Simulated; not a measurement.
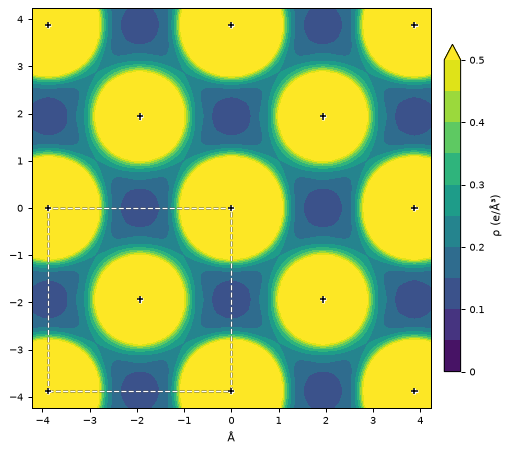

The valence charge density (pseudo) on a plane through atoms (crosses mark nuclei in the plane).

Theory: DFT PBE, scalar-relativistic, plane waves, PAW.

Candidates:
A. ScF₃, a = 4.06 Å, b = 4.06 Å, c = 4.06 Å, α = 90.00°, β = 90.00°, γ = 90.00°. Space group Pm-3m; started from the ReO3 prototype.
B. GdNi₃, a = 3.88 Å, b = 3.88 Å, c = 3.88 Å, α = 90.00°, β = 90.00°, γ = 90.00°. Space group Pm-3m; started from the AuCu3 prototype, which need not be the ambient phase; spin-polarised.

### Which system is this?

Candidate B: GdNi₃ on the (010) plane of the conventional cell, which holds Gd and Ni. Gd–Ni (2.74 Å): the density is about 0.25 e/Å³ at the midpoint.

Of two timed runs behind this (inputs of 4 atoms), the shorter took 7.5 s of wall time and the longer 37 s, on 2 to 4 threads of Arm Neoverse V2. The hosts were shared, and the program was a development build.
